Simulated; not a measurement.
```yaml
crystal:
  lattice:
    - [2.53763, -2.53763, 0.00000]
    - [2.53763, 2.53763, 0.00000]
    - [0.00000, 0.00000, 5.11948]
  atoms:
    - { symbol: O, position: [0.00000, 0.00000, 0.00000] }
    - { symbol: O, position: [0.50000, 0.50000, 0.50000] }
    - { symbol: Cu, position: [0.00000, 0.50000, 0.25000] }
    - { symbol: Cu, position: [0.50000, 0.00000, 0.75000] }
    - { symbol: Cu, position: [0.50000, 0.00000, 0.25000] }
    - { symbol: Cu, position: [0.00000, 0.50000, 0.75000] }
```

Space group I4/mmm; started from the antifluorite prototype, which need not be the ambient phase; changed on purpose from its base cell (epitaxial xy strain -0.3%); computed without spin polarisation.

These are results of DFT, r2SCAN, plane waves, PAW, not measurements.

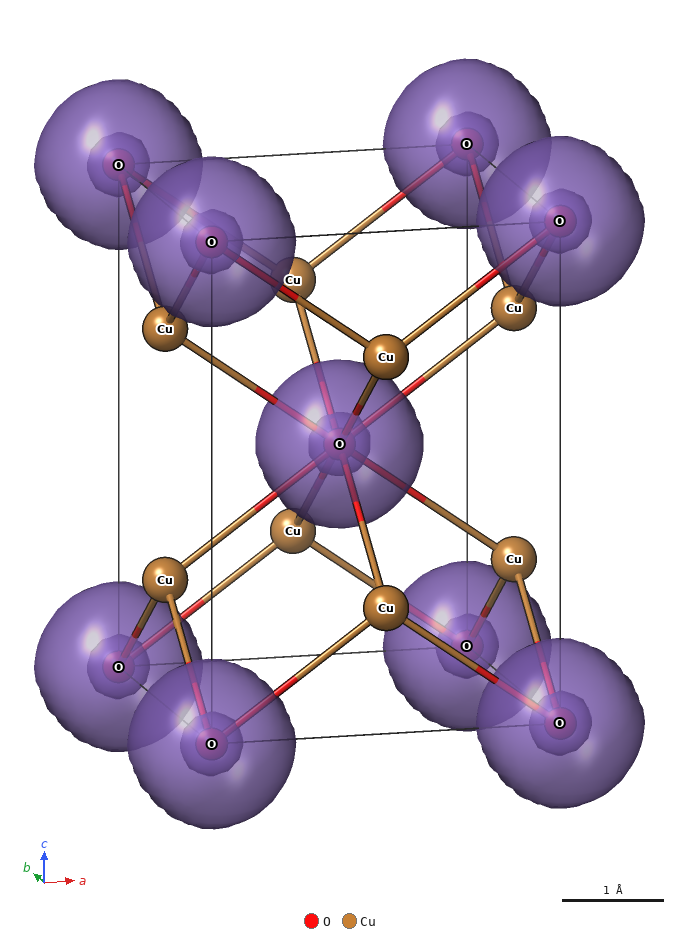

Cu$_{2}$O. Isosurface of the electron localisation function at 0.65 (purple), seen slightly off an axis. Core shells and regions of very low density are left out. Sticks mark near contacts.

### Where are the electrons localised?

At this value the surface marks out two regions wrapped around O (the valence shell of each), counted in one cell of 6 atoms. Any copies at cell faces, edges or corners count once. Along the contacts the grid gives the following. Cu–O (2.20 Å): the ELF peaks at about 0.80 in the valence shell of O, 0.6 Å from its nucleus, and is about 0.10 at the midpoint; no localised pair shows between them.

Timing: the r2SCAN single point behind this (3 atoms in its input) took 3 s of wall time on 4 threads (processor not recorded). Command: `dft run input.yaml --threads 4 --pin off --max-ram 3686MiB --backend cpu --events-out ev --progress --plain --runs-dir out`. The program was a development build.
